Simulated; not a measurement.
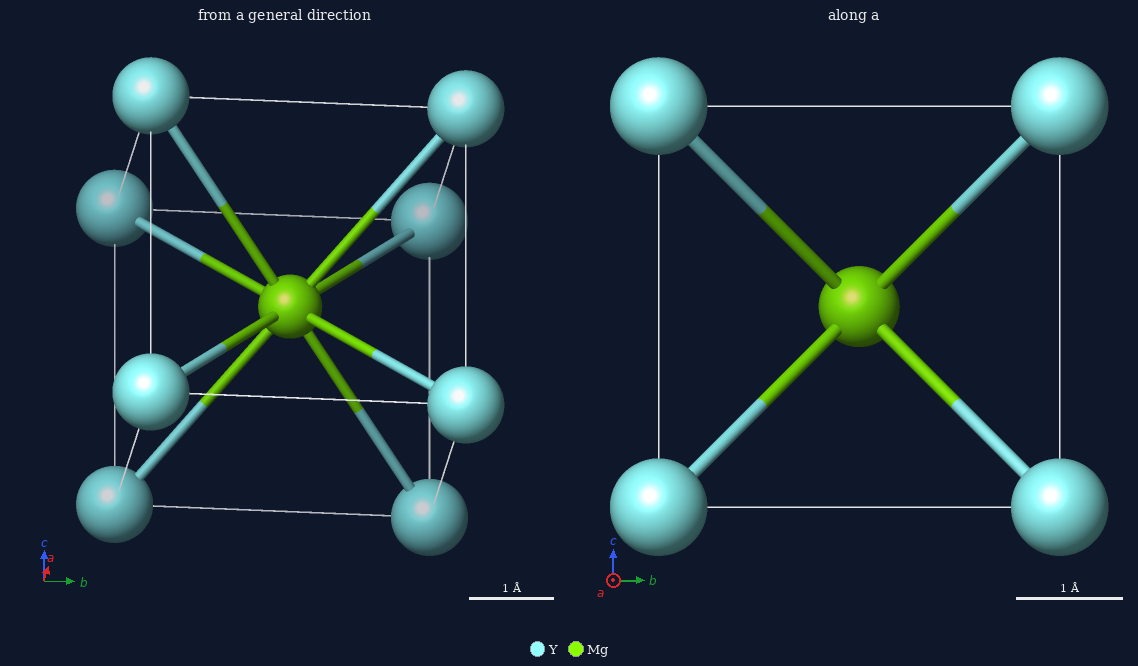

Ball-and-stick representation of a periodic structure, projected from a general direction and along the a axis. The conventional unit cell is drawn as a box.

A stick is drawn for Mg–Y up to 3.70 Å (cut-off distances).

### Work out the formula from the picture.

YMg. The cell holds 1 Y, 1 Mg, counting shared atoms by their share.

### Lattice type?

Primitive cubic.

### Which known structure type is this?

Caesium chloride (CsCl, B2) type.

### Describe the connectivity.

The bonds build a three-dimensional framework.

Origin of the cell: a structure type known for this compound. The cell was then strained or its atoms displaced on purpose. The program was used for an electronic-structure calculation on it.

Run time: the PBEsol single point behind this (2 atoms in its input) took 0.75 s on 4 threads (processor not recorded). The program was a development build.
